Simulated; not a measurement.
**Two runs on SiC**

System: SiC (Fm-3m, 2 atoms in the cell).
Method of run 1: DFT, PBE, all-electron PAW with datasets made for the crystal, scalar-relativistic, no spin polarisation.

Its volume is 0.72 times that of the source entry. Text and figures count atoms from 1; the logs count them from 0 in places.

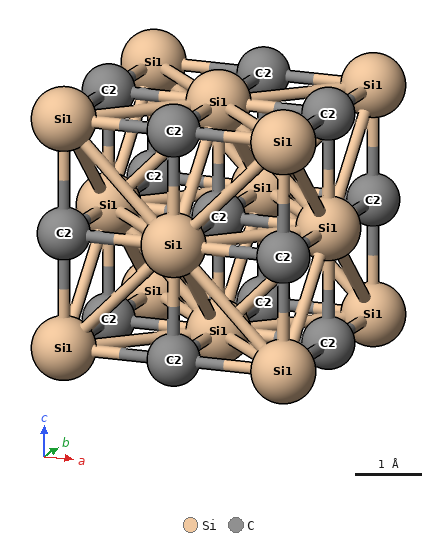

Fig. 1: The structure as given in the input (ball-and-stick view of the cell 4 times as large as that of the calculation, set on its symmetry axes, seen slightly off an axis; atoms are numbered from 1 in the order of the input).

Input file, run 1:
```yaml
crystal:
  lattice:
    - [0.0, 1.8177196408, 1.8177196408]
    - [1.8177196408, 0.0, 1.8177196408]
    - [1.8177196408, 1.8177196408, 0.0]
  atoms:
    - { symbol: Si, position: [0.0, 0.0, 0.0] }
    - { symbol: C, position: [0.5, 0.5, 0.5] }
kpoints:
  mp_grid: { grid: [17, 17, 17] }
scf:
  occupations: { method: fermi_dirac, width: 0.05 }
hamiltonian:
  xc: pbe
  pseudopotentials: { kind: all_electron, datasets: crystal }
output:
  forces: true
  stress: true
  eigenvalues: true
```

Command:
```bash
dft run input.yaml --threads 1 --pin off --max-ram 2048MiB --backend cpu --events-out ev --progress --plain --runs-dir out
```

Hardware: 1 thread of Intel Xeon (Granite Rapids), 64 GiB of memory available, shared host.

Output, shortened to warnings, some set-up lines, iterations and results (run 1):
```
Basis set: ecut = 440 eV, 259 PW (Γ), exchange–correlation on 36×36×36 points (8 copies of the dense FFT grid, shifted against one another)
Symmetry: 48 space group operations
k-points: 165 of 4913
Initial density: superposition of atomic densities (neutral atoms: chi_scale 0, normalization atom)
[...]
SCF iter   1: F=—  HF=-8927.798012 eV  |F-HF|=—  |Δ(HF+E_count)|=         —  Δρ=2.22e-1  dr2=5.32e0  ethr=7.13e-2  ⟨swp⟩=2.2  Hψ=7964  notcnv=0
SCF iter   2: F=—  HF=-8926.165442 eV  |F-HF|=—  |Δ(HF+E_count)|=    1.63e0  Δρ=3.28e-2  dr2=4.37e-2  ethr=5.56e-4  ⟨swp⟩=3.7  Hψ=6592  notcnv=0  defer=35
SCF iter   3: F=—  HF=-8926.236653 eV  |F-HF|=—  |Δ(HF+E_count)|=   7.12e-2  Δρ=1.33e-2  dr2=8.96e-3  ethr=5.46e-4  ⟨swp⟩=2.6  Hψ=2762  notcnv=0  defer=37
SCF iter   4: F=—  HF=-8926.253887 eV  |F-HF|=—  |Δ(HF+E_count)|=   1.72e-2  Δρ=1.42e-3  dr2=9.68e-5  ethr=1.12e-4  ⟨swp⟩=3.2  Hψ=3779  notcnv=0  defer=16
SCF iter   5: F=—  HF=-8926.254772 eV  |F-HF|=—  |Δ(HF+E_count)|=   8.85e-4  Δρ=2.20e-4  dr2=7.43e-7  ethr=1.21e-6  ⟨swp⟩=3.1  Hψ=3521  notcnv=1  defer=5
SCF iter   6: F=—  HF=-8926.254768 eV  |F-HF|=—  |Δ(HF+E_count)|=   4.21e-6  Δρ=3.90e-5  dr2=1.65e-8  ethr=9.28e-9  ⟨swp⟩=3.0  Hψ=2224  notcnv=0
SCF iter   7: F=-8926.254768 eV  HF=-8926.254768 eV  |F-HF|=1.25e-9  |Δ(HF+E_count)|=   1.26e-7  Δρ=3.38e-6  dr2=1.10e-9  ethr=2.06e-10  ⟨swp⟩=3.0  Hψ=2651  notcnv=0  defer=1
SCF 1 converged in 7 iterations: F = -8926.254766 eV  dr2 = 1.10e-9
  Residual-converged pass: ⟨swp⟩=2.3  Hψ=2003  notcnv=0  max |occ|·‖R‖ = 5.3e-6 eV (tolerance 5.3e-6 eV)  dr2=1.20e-9  dr2_onsite=2.16e-9  max |Δocc| = 3.8e-14
SCF converged after 7 iterations
Free energy (F): -8926.254766 eV
Harris-Foulkes:  -8926.254766 eV  (|F-HF|=1.25e-9)
Internal energy: -8926.254765 eV  (E = F + TS)
E sigma→0 (E₀):  -8926.254765 eV
Entropy (-TS):   -0.000001 eV (-0.000 meV/atom)
Past the cutoff: the bands carry plane waves up to 1.75 times it, of which those up to 1.5 times it add -0.000145 eV an atom, each by itself; the spheres take 0.000066 eV an atom off the energy for waves past 1.75 times it
By the cutoff:   a pressure is off by up to 0.008 GPa (1.2 times the spheres' own share and the shells' term, over an atom's volume, and 0.004 GPa: a bound that held against runs at twice the plane waves)
Past the cutoffs: a stress includes 0.0028 GPa for waves and charges beyond them, in addition to the slope of what the spheres take
In the spheres:  the bands' charges fall short by 6.6e-7 e at most (sound up to 1e-3), those of shells solved beside the bands by 9.7e-8 e (sound up to 5e-4)
Fermi energy:    23.043960 eV
--- Per-component energies (eV) ---
  E_band       = 107.756146
  E_kinetic    = 153.776970
  E_local      = -1053.423864  (includes V_loc(G=0)·N_el)
  E_nonlocal   = 10.130583
  E_hartree    = 500.251125
  E_xc         = -100.204334
  E_vxc        = -124.333616  (∫ρ·V_xc dr)
  E_paw        = -10309.966415  (= ΣΔE_a)
  E_vpaw       = -3412.079843  (= ΣTr[D̂ρ^β])
  E_ewald      = -1660.001841
  E_smearing   = -0.000001  (= −TS)
  E_closure    = 3533.183012  (closes the sum)
  Σ components = -8926.254766   (vs F -8926.254766, Δ=0.00e0)
  The terms above E_closure are by the made datasets' own strengths, without shells solved beside the bands.
--- Forces (eV/Å), atoms counted from 1 ---
  atom   1  Si    -0.00000000    -0.00000000    -0.00000000
  atom   2  C      0.00000000     0.00000000     0.00000000
  max |Σ_I F_I| component: 2.86e-30 eV/Å
--- Stress (GPa, compression-positive) ---
      164.448084       0.000000       0.000000
       -0.000000     164.448084      -0.000000
        0.000000      -0.000000     164.448084
  P = ⅓ Tr σ = 164.4481 GPa (1644.481 kbar)
  It holds what live shells' own plane waves past their cutoff add
```

The input of run 2 differs as follows (lines with − go, lines with + come):
```diff
-  mp_grid: { grid: [17, 17, 17] }
+  mp_grid: { grid: [11, 11, 11] }
-  occupations: { method: fermi_dirac, width: 0.05 }
+  occupations: { method: tetrahedron_uncorrected }
```

What does this change do to the results?

The free energy of run 2 is 0.21 meV per atom higher, the joint effect of these numerical settings. The SCF takes 6 iterations against 7. The irreducible k-points go from 165 to 56. On the same kind of shared host run 2 took about 0.61 times as long.

Output, shortened to warnings, some set-up lines, iterations and results (run 2):
```
Basis set: ecut = 440 eV, 259 PW (Γ), exchange–correlation on 36×36×36 points (8 copies of the dense FFT grid, shifted against one another)
Symmetry: 48 space group operations
k-points: 56 of 1331
Initial density: superposition of atomic densities (neutral atoms: chi_scale 0, normalization atom)
[...]
SCF iter   1: F=—  HF=-8927.797956 eV  |F-HF|=—  |Δ(HF+E_count)|=         —  Δρ=2.22e-1  dr2=5.33e0  ethr=7.13e-2  ⟨swp⟩=2.1  Hψ=3089  notcnv=0
SCF iter   2: F=—  HF=-8926.164951 eV  |F-HF|=—  |Δ(HF+E_count)|=    1.63e0  Δρ=3.28e-2  dr2=4.37e-2  ethr=5.58e-4  ⟨swp⟩=3.0  Hψ=2483  notcnv=0
SCF iter   3: F=—  HF=-8926.236202 eV  |F-HF|=—  |Δ(HF+E_count)|=   7.13e-2  Δρ=1.33e-2  dr2=9.01e-3  ethr=5.46e-4  ⟨swp⟩=2.3  Hψ=1136  notcnv=0
SCF iter   4: F=—  HF=-8926.253462 eV  |F-HF|=—  |Δ(HF+E_count)|=   1.73e-2  Δρ=1.40e-3  dr2=9.17e-5  ethr=1.13e-4  ⟨swp⟩=3.1  Hψ=1536  notcnv=0
SCF iter   5: F=—  HF=-8926.254346 eV  |F-HF|=—  |Δ(HF+E_count)|=   8.84e-4  Δρ=2.13e-4  dr2=4.78e-7  ethr=1.15e-6  ⟨swp⟩=3.1  Hψ=1750  notcnv=0
SCF iter   6: F=-8926.254342 eV  HF=-8926.254342 eV  |F-HF|=1.14e-7  |Δ(HF+E_count)|=   3.97e-6  Δρ=3.93e-5  dr2=1.64e-8  ethr=5.97e-9  ⟨swp⟩=3.0  Hψ=1385  notcnv=0
SCF 1 converged in 6 iterations: F = -8926.254340 eV  dr2 = 1.64e-8
  Residual-converged pass: ⟨swp⟩=2.9  Hψ=990  notcnv=0  max |occ|·‖R‖ = 5.0e-6 eV (tolerance 5.3e-6 eV)  dr2=1.64e-8  dr2_onsite=5.76e-8  max |Δocc| = 0.0e0
SCF converged after 6 iterations
Free energy (F): -8926.254340 eV
Harris-Foulkes:  -8926.254340 eV  (|F-HF|=1.14e-7)
Internal energy: -8926.254340 eV  (E = F + TS)
E sigma→0 (E₀):  -8926.254340 eV
Past the cutoff: the bands carry plane waves up to 1.75 times it, of which those up to 1.5 times it add -0.000145 eV an atom, each by itself; the spheres take 0.000066 eV an atom off the energy for waves past 1.75 times it
By the cutoff:   a pressure is off by up to 0.008 GPa (1.2 times the spheres' own share and the shells' term, over an atom's volume, and 0.004 GPa: a bound that held against runs at twice the plane waves)
Past the cutoffs: a stress includes 0.0028 GPa for waves and charges beyond them, in addition to the slope of what the spheres take
In the spheres:  the bands' charges fall short by 4.2e-7 e at most (sound up to 1e-3), those of shells solved beside the bands by 9.7e-8 e (sound up to 5e-4)
Fermi energy:    22.591938 eV
--- Per-component energies (eV) ---
  E_band       = 107.758303
  E_kinetic    = 153.779421
  E_local      = -1053.424305  (includes V_loc(G=0)·N_el)
  E_nonlocal   = 10.129567
  E_hartree    = 500.251376
  E_xc         = -100.203983
  E_vxc        = -124.333160  (∫ρ·V_xc dr)
  E_paw        = -10309.973466  (= ΣΔE_a)
  E_vpaw       = -3412.082704  (= ΣTr[D̂ρ^β])
  E_ewald      = -1660.001841
  E_smearing   = -0.000000  (= −TS)
  E_closure    = 3533.188891  (closes the sum)
  Σ components = -8926.254340   (vs F -8926.254340, Δ=0.00e0)
  The terms above E_closure are by the made datasets' own strengths, without shells solved beside the bands.
--- Forces (eV/Å), atoms counted from 1 ---
  atom   1  Si    -0.00000000     0.00000000    -0.00000000
  atom   2  C      0.00000000     0.00000000     0.00000000
  max |Σ_I F_I| component: 3.88e-30 eV/Å
--- Stress (GPa, compression-positive) ---
      164.447882       0.000000       0.000000
       -0.000000     164.447882      -0.000000
        0.000000       0.000000     164.447882
  P = ⅓ Tr σ = 164.4479 GPa (1644.479 kbar)
  It holds what live shells' own plane waves past their cutoff add
```

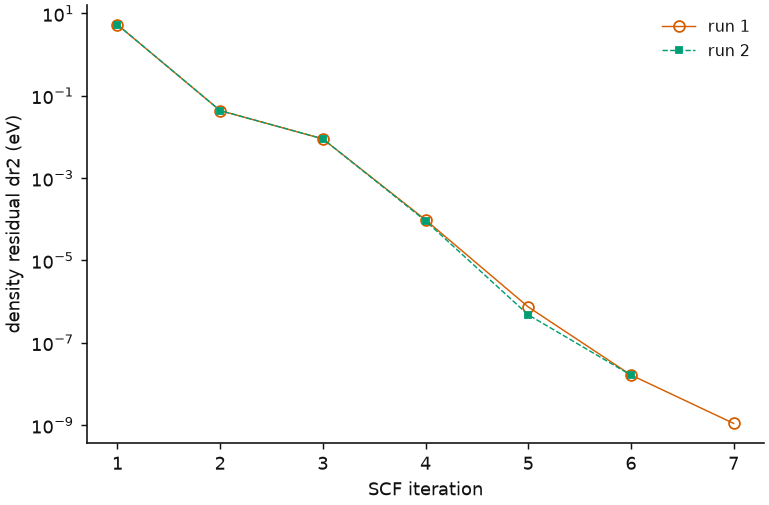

Fig. 2: Convergence of the two runs: density residual dr2 against the SCF iteration. Run 1 takes 7 iterations in all, and run 2 takes 6.

The two runs side by side:

```csv
quantity,run 1,run 2
outcome,converged,converged
free energy per atom (eV),−4463.1274,−4463.1272
pressure (GPa),164.45,164.45
largest force (eV/Å),0.000,0.000
SCF iterations,7,6
irreducible k-points,165,56
plane waves at Γ,259,259
gap on the mesh (eV),–,0.92
wall time (shared host),3.4 s,2 s
```

For run 1: The cell is under a pressure of 164 GPa at this level, so it is not at its volume of zero pressure. For run 2: These settings are looser than, or depart from, a standard set-up, so the numbers are not reference values for this system.
